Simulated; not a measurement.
# Geometry relaxation of AgB9N9 (part 1 of 2)

AgB9N9 (slab, 19 atoms in the cell), computed with DFT PBE-D3(BJ), scalar-relativistic, plane waves, PAW, spin-polarised.

It belongs to a series of runs on one base structure; here: end point A relaxed.

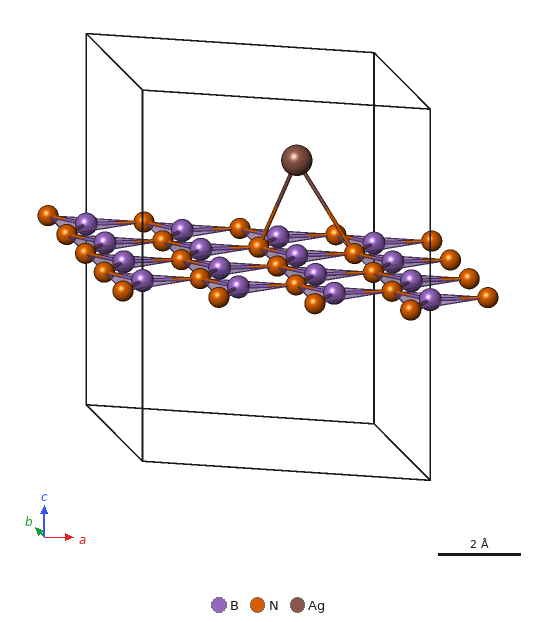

Fig. 1: The starting structure (polyhedral view of the cell of the calculation, with the vacuum cut short, seen slightly off an axis; polyhedra are completed across the faces of the cell). An atom can appear more than once, as a periodic image.

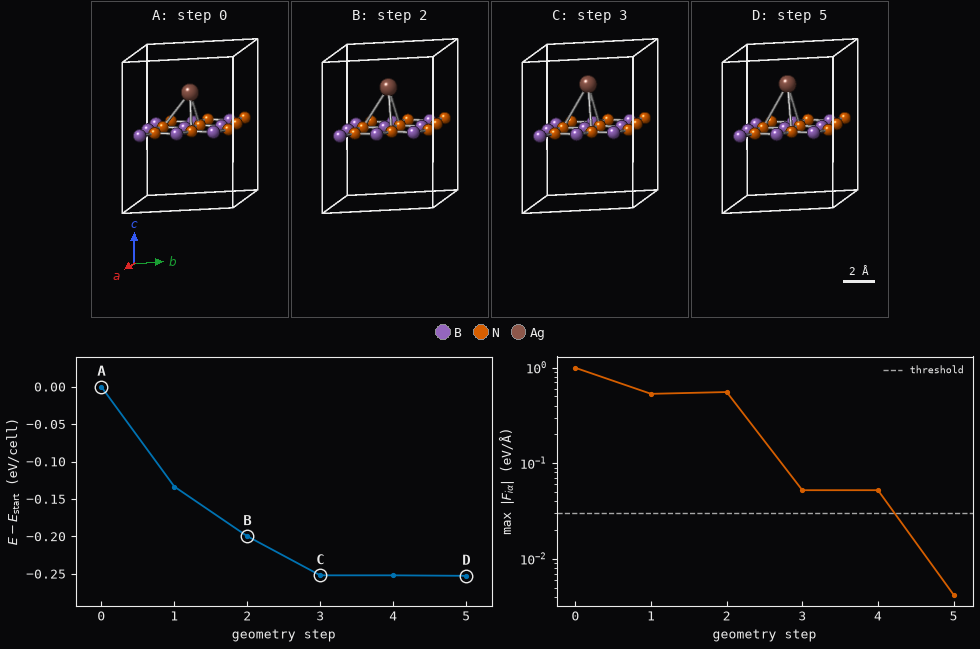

Fig. 2: Frames of the relaxation (ball-and-stick view of the cell of the calculation, with the vacuum cut short (origin shifted), seen slightly off an axis) above the curves, on which the letters mark them (the first geometry is step 0 here and step 1 in the log).

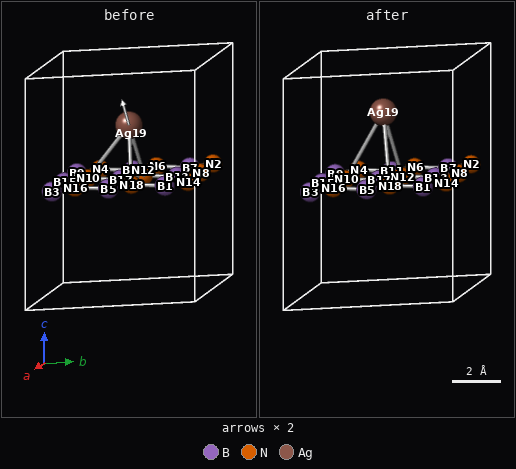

Fig. 3: Before (left) and after (right) the relaxation, at one scale (ball-and-stick view of the cell of the calculation, with the vacuum cut short (origin shifted), seen slightly off an axis). The white arrows give the displacements, magnified 2 times. Over 5 geometry steps the energy falls by 0.253 eV per cell of the calculation. Largest force component: 0.99 eV/Å at the start, 0.0042 eV/Å at the end. The atom that moves furthest is Ag19 (0.58 Å). Largest moves by element: Ag 0.58 Å, N 0.04 Å, B 0.03 Å. The cell doesn't change. Among the contacts that change: N12–Ag19 2.625 → 3.206 Å, N18–Ag19 2.733 → 3.265 Å, N10–Ag19 2.929 → 3.342 Å. Among the angles that change: N12–Ag19–N18 55.8° → 45.7°, N10–Ag19–N12 53.4° → 45.1°, B17–N10–Ag19 52.8° → 60.6°. (Atoms are counted from 1 in the order of the input.)

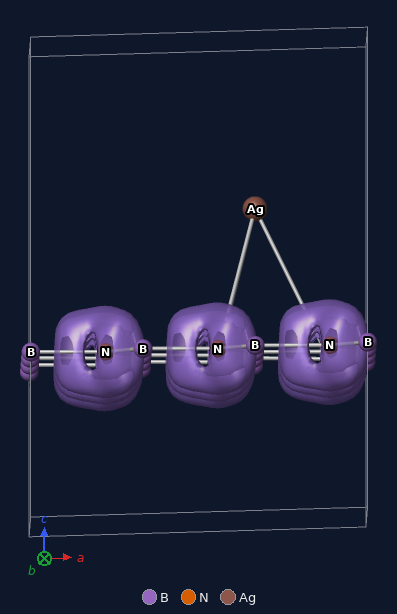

Fig. 4: Isosurface of the ELF at 0.75 (purple), seen at an oblique angle. Core shells and regions of very low density are left out. Sticks mark near contacts. Along the contacts the grid gives the following. B–N (1.45 Å): the ELF peaks at about 0.95 between the atoms (a polar covalent bond). The fields are those of the smooth PAW valence density.

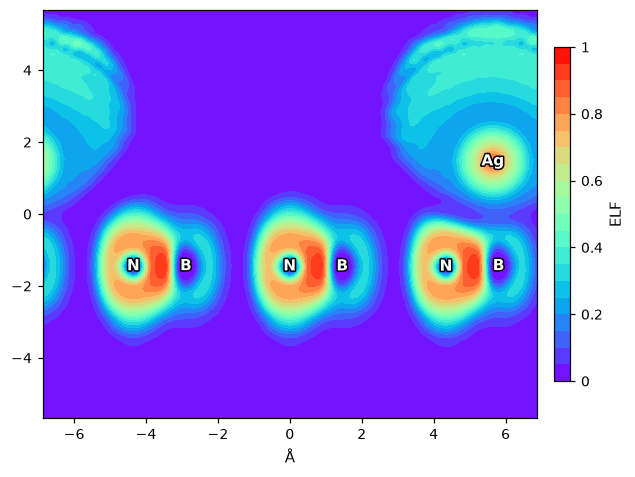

Fig. 5: ELF on the (110) plane of the calculation cell, a cut from vacuum to vacuum. B–N (1.45 Å): the ELF peaks at about 0.95 between the atoms, which marks a shared but strongly polarised pair. The strong features right at Ag lie inside the PAW spheres (semicore, d or f shells) and say nothing about bonding.

These pictures come from the run below.

Input file:
```yaml
crystal:
  lattice:
    - [7.53, 0.0, 0.0]
    - [-3.765, 6.521171, 0.0]
    - [0.0, 0.0, 13.0]
  atoms:
    - { symbol: B, position: [0.0, 0.0, 0.0769231] }
    - { symbol: "N", position: [0.2222222, 0.1111111, 0.0769231] }
    - { symbol: B, position: [0.0, 0.3333333, 0.0769231] }
    - { symbol: "N", position: [0.2222222, 0.4444444, 0.0769231] }
    - { symbol: B, position: [0.0, 0.6666667, 0.0769231] }
    - { symbol: "N", position: [0.2222222, 0.7777778, 0.0769231] }
    - { symbol: B, position: [0.3333333, 0.0, 0.0769231] }
    - { symbol: "N", position: [0.5555556, 0.1111111, 0.0769231] }
    - { symbol: B, position: [0.3333333, 0.3333333, 0.0769231] }
    - { symbol: "N", position: [0.5555556, 0.4444444, 0.0769231] }
    - { symbol: B, position: [0.3333333, 0.6666667, 0.0769231] }
    - { symbol: "N", position: [0.5555556, 0.7777778, 0.0769231] }
    - { symbol: B, position: [0.6666667, 0.0, 0.0769231] }
    - { symbol: "N", position: [0.8888889, 0.1111111, 0.0769231] }
    - { symbol: B, position: [0.6666667, 0.3333333, 0.0769231] }
    - { symbol: "N", position: [0.8888889, 0.4444444, 0.0769231] }
    - { symbol: B, position: [0.6666667, 0.6666667, 0.0769231] }
    - { symbol: "N", position: [0.8888889, 0.7777778, 0.0769231] }
    - { symbol: Ag, position: [0.6761263, 0.7161364, 0.2561538], spin: 1.0 }
magnetization:
  spin_polarized: true
basis:
  ecutwfc: 420.0
kpoints:
  mp_grid: { grid: [2, 2, 1] }
hamiltonian:
  xc: pbe
  dispersion: d3bj
scf:
  occupations: { method: fermi_dirac, width: 0.02 }
  lower_state_search: "off"
relax:
  f_tol: 0.03
  max_steps: 60
  adjacent_minimum: "off"
output:
  write_density: true
  write_potential: true
  elf: true
  volumetric_format: npy
```

Command:
```bash
dft run input.yaml --threads 2 --pin off --max-ram 5120MiB --backend cpu --events-out ev --progress --plain --runs-dir out
```

The program's output:
```
Engine: dft, x86_64-unknown-linux-gnu
Pseudopotentials: kind: paw
Pseudopotential: B, paw, valence charge 3, recommended cutoff 420 eV (normal), B.paw
Pseudopotential: N, paw, valence charge 5, recommended cutoff 420 eV (normal), N.paw
Pseudopotential: Ag, paw, valence charge 19, recommended cutoff 420 eV (normal), Ag.paw
Functional definition: PBE
  parameter kappa = 0.804
  parameter beta = 0.06672455060314922
  exchange = pbe_x(kappa = kappa, mu = beta*pi^2/3)
  correlation = pbe_c(beta = beta)
Crystal: 19 atoms, lattice volume = 638.357 Å³
Basis set: ecut = 420 eV, 12523 PW (Γ), exchange–correlation on 108×108×180 points (8 copies of the dense FFT grid, shifted against one another)
Bands: 65, of which v1, the nominal top of the filled ones, is band 46 counted from 1 (45 counted from 0)
Symmetry: 1 space group operations
Space group: P1 (ITA 1), of the structure as read, at distance tolerance 8.6e-5 Å
Magnetic group: BNS 1.1 (UNI 1), of the structure as read, at distance tolerance 8.6e-5 Å
k-points: 4
Non-local potential: B, projectors of the file, l = 0: 2, l = 1: 2, l = 2: 1
Non-local potential: N, projectors of the file, l = 0: 2, l = 1: 2, l = 2: 1
Non-local potential: Ag, projectors of the file, l = 0: 3, l = 1: 2, l = 2: 2, l = 3: 1
PAW form: soft (Blöchl's): semilocal exchange-correlation on the pseudo side does not see the compensation charge
PAW one-centre angular grid: B, 110 points (default); XC on 64 Gauss nodes
PAW one-centre angular grid: N, 110 points (default); XC on 64 Gauss nodes
PAW one-centre angular grid: Ag, 590 points (default); XC on 64 Gauss nodes
Initial density: superposition of atomic densities (neutral atoms: chi_scale 0, normalization atom)
Starting moments: Σ|m| = 1 μB on 1 of 19 sites
Initial wavefunctions: pseudopotential atomic-orbital guess
Functional: x = pbe(κ = 0.804, μ = 0.2195149727645171), c = pbe(β = 0.06672455060314922)
SCF iter   1: F=—  HF=-12488.209076 eV  |F-HF|=—  |Δ(HF+E_count)|=         —  Δρ=4.43e-2 (↑4.43e-2 ↓4.24e-2)  dr2=5.25e1  dr2_m=5.79e-1  M=0.747 μB ∫|m|=0.747 μB  β_m=0.30  ethr=3.10e-3  ⟨swp⟩=10.0  Hψ=2743  notcnv=0  defer=18
preconditioner: auto → LDOS  [metal: Δε(μ)=0.017 eV  Ē_g=12.627 eV  σ=0.020 eV  W_gap=0.21  n_scr=86 (ndim 8)  ℏωp=11.8 eV  f_vac=0.628  D(μ)=8.93/eV (n_scr^D=36)]
spin=Collinear: LDOS preconditioning applied to the charge; magnetization (m = ρ↑ − ρ↓) channel mixes plain (no charge-response kernel on spin).
SCF iter   2: F=—  HF=-12476.590587 eV  |F-HF|=—  |Δ(HF+E_count)|=    1.16e1  Δρ=2.47e-2 (↑2.47e-2 ↓2.29e-2)  dr2=1.70e1  dr2_m=3.26e-1  M=0.819 μB ∫|m|=0.822 μB  β_m=0.30  ethr=3.10e-3  ⟨swp⟩=3.0  Hψ=1012  notcnv=0  defer=104
SCF iter   3: F=—  HF=-12472.015073 eV  |F-HF|=—  |Δ(HF+E_count)|=    4.58e0  Δρ=1.20e-2 (↑1.20e-2 ↓1.11e-2)  dr2=3.26e0  dr2_m=1.88e-1  M=0.809 μB ∫|m|=0.819 μB  β_m=0.30  ethr=3.10e-3  ⟨swp⟩=2.9  Hψ=1016  notcnv=0  defer=102
SCF iter   4: F=—  HF=-12471.387714 eV  |F-HF|=—  |Δ(HF+E_count)|=   6.27e-1  Δρ=6.10e-3 (↑6.10e-3 ↓5.97e-3)  dr2=9.40e-1  dr2_m=1.04e-1  M=0.901 μB ∫|m|=0.910 μB  β_m=0.30  ethr=3.10e-3  ⟨swp⟩=4.0  Hψ=939  notcnv=0  defer=108
SCF iter   5: F=—  HF=-12471.353802 eV  |F-HF|=—  |Δ(HF+E_count)|=   3.39e-2  Δρ=4.31e-3 (↑4.31e-3 ↓4.27e-3)  dr2=5.00e-1  dr2_m=5.75e-2  M=0.982 μB ∫|m|=0.993 μB  β_m=0.30  ethr=1.03e-3  ⟨swp⟩=2.4  Hψ=560  notcnv=0  defer=108
SCF iter   6: F=—  HF=-12471.278279 eV  |F-HF|=—  |Δ(HF+E_count)|=   7.55e-2  Δρ=3.06e-3 (↑2.72e-3 ↓3.06e-3)  dr2=1.23e-1  dr2_m=3.37e-2  M=0.998 μB ∫|m|=1.015 μB  β_m=0.30  ethr=5.50e-4  ⟨swp⟩=3.9  Hψ=643  notcnv=0  defer=105
SCF iter   7: F=—  HF=-12471.272877 eV  |F-HF|=—  |Δ(HF+E_count)|=   5.40e-3  Δρ=2.25e-3 (↑1.79e-3 ↓2.25e-3)  dr2=1.56e-2  dr2_m=2.01e-2  M=1.000 μB ∫|m|=1.023 μB  β_m=0.30  ethr=1.35e-4  ⟨swp⟩=4.5  Hψ=742  notcnv=0  defer=102
Mixer restart at iter 7: flushing history
spin-set hold released at iteration 7 (site moments contracting): the magnetisation degrees of freedom join the quasi-Newton model from the next iteration; the mixer history was flushed
SCF iter   8: F=—  HF=-12471.284931 eV  |F-HF|=—  |Δ(HF+E_count)|=   1.21e-2  Δρ=1.67e-3 (↑1.36e-3 ↓1.67e-3)  dr2=6.15e-3  dr2_m=1.16e-2  M=1.000 μB ∫|m|=1.029 μB  β_m=0.65  ethr=1.71e-5  ⟨swp⟩=3.1  Hψ=680  notcnv=0  defer=103
SCF iter   9: F=—  HF=-12471.303488 eV  |F-HF|=—  |Δ(HF+E_count)|=   1.86e-2  Δρ=4.04e-4 (↑4.04e-4 ↓2.59e-4)  dr2=2.26e-3  dr2_m=2.63e-4  M=1.000 μB ∫|m|=1.048 μB  β_m=0.59  ethr=6.76e-6  ⟨swp⟩=4.1  Hψ=937  notcnv=0  defer=103
SCF iter  10: F=—  HF=-12471.303122 eV  |F-HF|=—  |Δ(HF+E_count)|=   3.66e-4  Δρ=1.63e-4 (↑9.95e-5 ↓1.63e-4)  dr2=3.38e-4  dr2_m=5.07e-5  M=1.000 μB ∫|m|=1.050 μB  β_m=0.56  ethr=2.48e-6  ⟨swp⟩=2.4  Hψ=859  notcnv=0  defer=103
SCF iter  11: F=—  HF=-12471.303072 eV  |F-HF|=—  |Δ(HF+E_count)|=   5.04e-5  Δρ=4.91e-5 (↑4.91e-5 ↓3.92e-5)  dr2=2.46e-5  dr2_m=6.31e-6  M=1.000 μB ∫|m|=1.051 μB  β_m=0.55  ethr=3.71e-7  ⟨swp⟩=2.0  Hψ=741  notcnv=0  defer=103
iter 12 did not close the SCF: its close was put off for a magnetic moment that had not settled (scf_convergence_deferred on its scf_iter line)
SCF iter  12: F=-12471.303074 eV  HF=-12471.303074 eV  |F-HF|=6.48e-7  |Δ(HF+E_count)|=   1.91e-6  Δρ=1.85e-5 (↑1.51e-5 ↓1.85e-5)  dr2=2.68e-6  dr2_m=1.04e-6  M=1.000 μB ∫|m|=1.052 μB  β_m=0.58  ethr=2.47e-8  ⟨swp⟩=10.8  Hψ=3700  notcnv=0
iter 13 did not close the SCF: its close was put off for a magnetic moment that had not settled (scf_convergence_deferred on its scf_iter line)
SCF iter  13: F=-12471.303075 eV  HF=-12471.303075 eV  |F-HF|=2.82e-8  |Δ(HF+E_count)|=   1.73e-6  Δρ=6.90e-6 (↑6.90e-6 ↓6.86e-6)  dr2=5.31e-7  dr2_m=1.61e-7  M=1.000 μB ∫|m|=1.052 μB  β_m=0.54  ethr=2.95e-9  ⟨swp⟩=8.6  Hψ=3568  notcnv=0
iter 14 did not close the SCF: its close was put off for a magnetic moment that had not settled (scf_convergence_deferred on its scf_iter line)
SCF iter  14: F=-12471.303076 eV  HF=-12471.303076 eV  |F-HF|=1.95e-8  |Δ(HF+E_count)|=   3.06e-7  Δρ=3.14e-6 (↑3.14e-6 ↓3.04e-6)  dr2=4.45e-8  dr2_m=4.69e-8  M=1.000 μB ∫|m|=1.052 μB  β_m=0.58  ethr=5.84e-10  ⟨swp⟩=7.4  Hψ=3288  notcnv=0
SCF iter  15: F=-12471.303076 eV  HF=-12471.303076 eV  |F-HF|=2.77e-9  |Δ(HF+E_count)|=   5.52e-8  Δρ=1.73e-6 (↑1.30e-6 ↓1.73e-6)  dr2=1.13e-8  dr2_m=1.14e-8  M=1.000 μB ∫|m|=1.052 μB  ethr=4.89e-11  ⟨swp⟩=6.2  Hψ=2959  notcnv=0
SCF 1 converged in 15 iterations: F = -12471.303076 eV  dr2 = 1.13e-8
  greatest PAW one-centre occupation: 1.000 electrons in one spin orbital (limit 2), on the Ag atom at site 18 (counted from 0), in its partial waves of l = 0
relax step   1: F+E_penalty+E_count = -12471.30307570 eV  Δ(F+E_penalty+E_count) = +0.000e0 eV  max|allowed force component| = 9.946e-1 eV/Å  Δτ_max = 0.0000 Å  (15 SCF iters, dr2 threshold 2.25e-5 eV, accepted)
Initial density: handed on by an earlier stage of this run
Starting moments: Σ|m| = 1 μB on 1 of 19 sites; this step starts from the density that it was given
Initial wavefunctions: those handed on with the density
iter 1 solved again at ethr=8.20e-5 eV; its pass at ethr=3.10e-3 eV (dr2=7.47e-2 eV) is discarded
SCF iter   1: F=—  HF=-12471.389376 eV  |F-HF|=—  |Δ(HF+E_count)|=         —  Δρ=4.61e-3 (↑4.52e-3 ↓4.61e-3)  dr2=6.89e-2  dr2_m=1.09e-1  M=1.000 μB ∫|m|=1.052 μB  β_m=0.30  ethr=8.20e-5  ⟨swp⟩=2.0  Hψ=2035  notcnv=0  defer=103
preconditioner: auto → Resta (q_TF=auto, 1.972 Å⁻¹)  ε∞=2.0  [insulator: Δε(μ)=0.490 eV  Ē_g=13.239 eV  σ=0.020 eV  W_gap=1.00  n_scr=86 (ndim 8)  ℏωp=13.4 eV  f_vac=0.653  D(μ)=0.00/eV (n_scr^D=0)  ε∞_Penn≈2.0  vacuum switching on, ρ_ref=1.3e-2 e/Å³]
[...]
spin=Collinear: Resta preconditioning applied to the charge; magnetization (m = ρ↑ − ρ↓) channel mixes plain (no charge-response kernel on spin).
relax step   2: F+E_penalty+E_count = -12471.43644950 eV  Δ(F+E_penalty+E_count) = -1.334e-1 eV  max|allowed force component| = 5.316e-1 eV/Å  Δτ_max = 0.1949 Å  (7 SCF iters, dr2 threshold 6.18e-5 eV, accepted)
preconditioner: auto → Resta (q_TF=auto, 1.972 Å⁻¹)  ε∞=2.0  [insulator: Δε(μ)=0.517 eV  Ē_g=13.091 eV  σ=0.020 eV  W_gap=1.00  n_scr=86 (ndim 8)  ℏωp=13.4 eV  f_vac=0.651  D(μ)=0.00/eV (n_scr^D=0)  ε∞_Penn≈2.0  vacuum switching on, ρ_ref=1.2e-2 e/Å³]
spin=Collinear: Resta preconditioning applied to the charge; magnetization (m = ρ↑ − ρ↓) channel mixes plain (no charge-response kernel on spin).
relax step   3: F+E_penalty+E_count = -12471.50282371 eV  Δ(F+E_penalty+E_count) = -6.637e-2 eV  max|allowed force component| = 5.554e-1 eV/Å  Δτ_max = 0.1667 Å  (7 SCF iters, dr2 threshold 1.77e-5 eV, accepted)
preconditioner: auto → Resta (q_TF=auto, 1.972 Å⁻¹)  ε∞=2.1  [insulator: Δε(μ)=0.528 eV  Ē_g=13.000 eV  σ=0.020 eV  W_gap=1.00  n_scr=86 (ndim 8)  ℏωp=13.4 eV  f_vac=0.647  D(μ)=0.00/eV (n_scr^D=0)  ε∞_Penn≈2.1  vacuum switching on, ρ_ref=1.2e-2 e/Å³]
spin=Collinear: Resta preconditioning applied to the charge; magnetization (m = ρ↑ − ρ↓) channel mixes plain (no charge-response kernel on spin).
relax step   4: F+E_penalty+E_count = -12471.55508852 eV  Δ(F+E_penalty+E_count) = -5.226e-2 eV  max|allowed force component| = 5.216e-2 eV/Å  Δτ_max = 0.2000 Å  (7 SCF iters, dr2 threshold 8.81e-5 eV, accepted)
preconditioner: auto → Resta (q_TF=auto, 1.972 Å⁻¹)  ε∞=2.1  [insulator: Δε(μ)=0.586 eV  Ē_g=12.993 eV  σ=0.020 eV  W_gap=1.00  n_scr=86 (ndim 8)  ℏωp=13.4 eV  f_vac=0.647  D(μ)=0.00/eV (n_scr^D=0)  ε∞_Penn≈2.1  vacuum switching on, ρ_ref=1.2e-2 e/Å³]
spin=Collinear: Resta preconditioning applied to the charge; magnetization (m = ρ↑ − ρ↓) channel mixes plain (no charge-response kernel on spin).
relax step   5: F+E_penalty+E_count = -12471.55508859 eV  Δ(F+E_penalty+E_count) = -7.171e-8 eV  max|allowed force component| = 5.217e-2 eV/Å  Δτ_max = 0.0000 Å  (4 SCF iters, accepted)
preconditioner: auto → Resta (q_TF=auto, 1.972 Å⁻¹)  ε∞=2.1  [insulator: Δε(μ)=0.584 eV  Ē_g=12.990 eV  σ=0.020 eV  W_gap=1.00  n_scr=86 (ndim 8)  ℏωp=13.4 eV  f_vac=0.647  D(μ)=0.00/eV (n_scr^D=0)  ε∞_Penn≈2.1  vacuum switching on, ρ_ref=1.2e-2 e/Å³]
spin=Collinear: Resta preconditioning applied to the charge; magnetization (m = ρ↑ − ρ↓) channel mixes plain (no charge-response kernel on spin).
```

The PBE-D3(BJ) relaxation behind this (19 atoms in its input) took 76 s (wall time) on 2 threads of AMD EPYC 7B13 (Zen 3), with a peak memory of 1.2 GiB. The host was shared, so the time is rough. The program was a development build.
